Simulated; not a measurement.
Te32Sn31: several calculations on one system

## 1. Relaxation

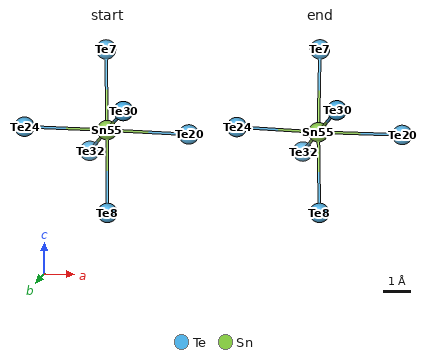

The structure of a defect cell of composition Te32Sn31 (cell charge −1) before (left) and after (right) a relaxation, at one scale.

The picture is a ball-and-stick view of the atoms within 4.2 Å of the atom that moves most (axes of the cell of the calculation), seen from a free direction.

Theory: DFT, PBEsol, PAW, plane waves. Set-up: plane-wave cutoff 420 eV; k-point mesh 1 × 1 × 1; mesh shifted by (0.25, 0.25, 0.25); collinear spin; atoms relaxed in a fixed cell; force threshold 0.03 eV/Å; at most 80 steps.

### Describe what moved and what it gained.

The energy falls by 0.257 eV per cell of the calculation in 3 geometry steps. The largest force component goes from 0.29 to 0.014 eV/Å. Sn55 moves most: 0.11 Å roughly along [−2 0 −3]. By element the largest moves are Sn 0.11 Å, Te 0.08 Å. The cell stays as it was. Among the contacts that change: Te7–Sn55 3.103 → 3.186 Å, Te8–Sn55 3.171 → 3.095 Å, Te20–Sn55 3.114 → 3.186 Å, Te24–Sn55 3.139 → 3.094 Å. Among the angles between lasting bonds that change: Te7–Sn55–Te20 90.5° → 87.8°, Te7–Sn55–Te30 91.3° → 89.0°. The program noted that the starting moments weren't kept. The run took 14 s on 1 × NVIDIA GB300 Max-Q with 8 threads of Arm Neoverse-V2, peak memory 2.6 GiB.

Limits of the set-up: the cell is charged, on a uniform background, and energies carry no finite-size correction.

## 2. Relaxation

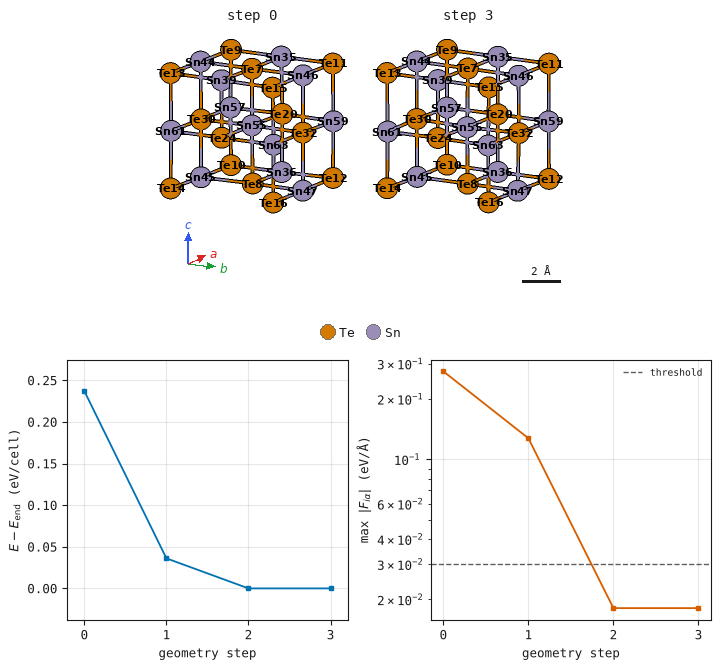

First and last geometry of a relaxation of a defect cell of composition Te32Sn31, with the history of the run. A ball-and-stick model of the atoms within 5.8 Å of the atom that moves most (axes of the cell of the calculation), seen from a free direction.

Method: DFT, PBEsol, PAW, plane waves. Set-up: plane-wave cutoff 420 eV; k-point mesh 1 × 1 × 1; mesh shifted by (0.25, 0.25, 0.25); collinear spin; atoms relaxed in a fixed cell; force threshold 0.03 eV/Å; at most 80 steps.

Did the run converge, and what did it change?

Answer. It converged. The atom that moves furthest is Sn55 (0.10 Å along [−2 0 −3]). By element the largest moves are Sn 0.10 Å, Te 0.07 Å. The lattice vectors keep their values. Among the contacts that change: Te24–Sn63 3.185 → 3.098 Å, Te7–Sn55 3.103 → 3.190 Å, Te16–Sn47 3.185 → 3.105 Å, Te14–Sn45 3.168 → 3.091 Å. Bond angles that change, for instance: Te7–Sn55–Te20 90.5° → 88.0°, Te7–Sn55–Te30 91.3° → 89.0°. After 3 geometry steps the energy has fallen by 0.237 eV per cell of the calculation. Largest force component: 0.27 eV/Å at the start, 0.018 eV/Å at the end. The run took 15 s on 1 × NVIDIA GB300 Max-Q with 8 threads of Arm Neoverse-V2, peak memory 2.6 GiB.

```tsv
step	E − E(0), meV/atom	largest force component, eV/Å
0	0.00	0.2748
1	-3.19	0.1274
2	-3.76	0.0181
3	-3.76	0.0181
```

## 3. Defect

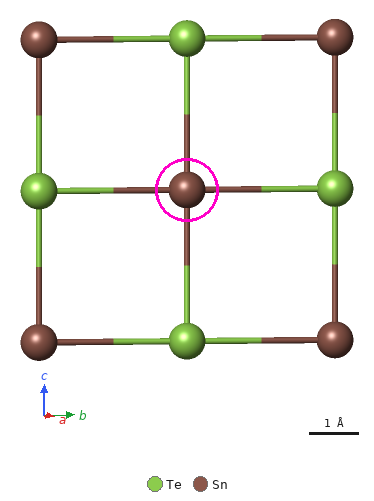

Perfect SnTe. The picture is a ball-and-stick view of the atoms within 5.4 Å of one point, in a slice 4.2 Å thick across the line of sight, seen from a free direction.

Theory: DFT, PBEsol, PAW, plane waves. Set-up: plane-wave cutoff 420 eV; k-point mesh 1 × 1 × 1; mesh shifted by (0.25, 0.25, 0.25); collinear spin. Fermi-Dirac smearing of 0.01 eV. A uniform background neutralises the charged cell. The axes drawn are those of the host's conventional cell.

A tin atom is taken out (a vacancy) at the ringed place, in charge state −1. The supercell has 64 sites, and the atoms are relaxed at the host's cell.

> Predict the relaxed surroundings of the defect.

Around the empty Sn site the host had 6 Te at 3.14 Å; after relaxation the nearest atoms are 6 Te at 3.12 to 3.13 Å. Of the host's atoms, a tin atom moves furthest from its site, by 0.09 Å. The cell ends without a net magnetic moment.

The relaxed defect, seen from the same direction:

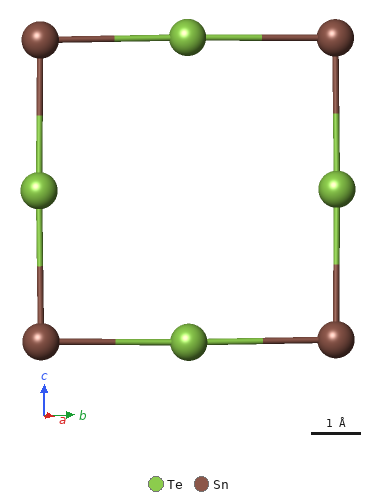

Limits of the set-up: the cell is charged, on a uniform background, and energies carry no finite-size correction.
